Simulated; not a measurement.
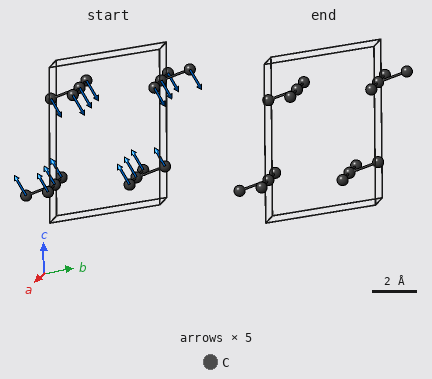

The structure of crystalline C (a generated structure, set up in P-1) before (left) and after (right) a relaxation, at one scale. The blue arrows give the displacements (the part carried along by the change of the cell is left out), magnified 5 times.

Style: ball-and-stick. Shown: the cell of the calculation, slightly off an axis.

All numbers below come from DFT PBE, scalar-relativistic, plane waves, PAW. (plane-wave cutoff 420 eV; k-point mesh 30 × 10 × 6; occupations gaussian; smearing width 0.1 eV; no spin polarisation; cell and atoms relaxed; force threshold 0.01 eV/Å; at most 80 steps)

Question: Describe what moved and what it gained.

Answer: The run was cut off at its time limit before the relaxation converged, so the last structure is only a point on the way. After 2 accepted moves (3 points after the start) the energy has fallen by 16.2 meV per atom. Largest force component: 0.15 eV/Å at the start, 0.0048 eV/Å at the end. The pressure goes from 0.30 to 0.07 GPa. The line search rejected the trial step at point 2 of the run, counted from 0. The largest moves relative to the cell, 0.23 Å, are those of C atoms. The drawn cell changes as follows: a 1.449 → 1.447 Å (−0.1 %), b 5.387 → 5.363 Å (−0.4 %), c 7.471 → 7.616 Å (+1.9 %), α 77.4° → 78.0°; the volume changes by +1.5 %. The space group stays P-1 (No. 2).

Cost: the PBE cell relaxation behind this (4 atoms in its input) was stopped at its time limit after 2.7 min of wall time on one thread of Arm Neoverse V2, with a peak memory of 0.83 GiB. Launch command: `dft run input.yaml --threads 1 --pin off --max-ram 2560MiB --backend cpu --events-out ev --progress --plain --runs-dir out`. The host was shared, and the program was a development build.
